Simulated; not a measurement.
System: CsO₂ (space group Fm-3m).

Calculation (development build): equation of state of a cubic crystal from periodic Kohn-Sham density functional theory without spin, third-order Birch-Murnaghan fit to the free energies; pressure corrected for the finite basis.

```csv
setting,value
structure type,fluorite
atoms in cell,3
space group number,225
lattice centring,face-centred primitive
occupation method,Fermi–Dirac
datasets,soft-1 PAW
density tolerance,1e-07 eV
bands,15
density cutoff ratio,4
search for lower states,default
```

Settings that differ: r2SCAN: wave cutoff 500 eV, k mesh 9×9×9, occupation width 0.1 eV; PBE: wave cutoff 420 eV, k mesh 30×30×30, occupation width 0.0612 eV.

What does the calculation give for the energy above the lowest point against volume, with one curve for each functional? The cases: r2SCAN; PBE.

The fitted equilibrium volumes, smallest first, are r2SCAN 20.21, PBE 21.19 Å³/atom. The fitted bulk moduli, smallest first, are PBE 16.7, r2SCAN 20.8 GPa.

r2SCAN:
```
volume (Å³/atom)  energy above the lowest point (meV/atom)
           19.49                                      1.82
           20.13                                      0.00
           20.76                                      0.87
           21.40                                      3.84
           22.03                                      8.42
```

PBE:
```
volume (Å³/atom)  energy above the lowest point (meV/atom)
           19.92                                      4.71
           20.34                                      1.99
           20.76                                      0.48
           21.19                                      0.00
           21.61                                      0.41
           22.03                                      1.57
           22.46                                      3.37
```

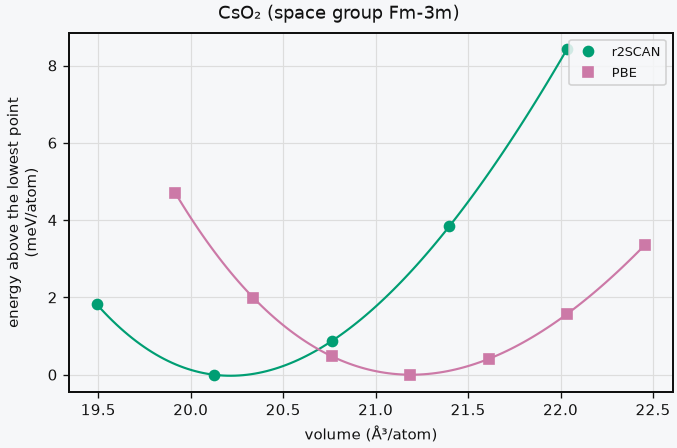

Caveats: cubic model structure, not the ambient form; modest k-mesh, values are not fully converged in k (r2SCAN); no spin polarisation, a magnetic state may lie lower.
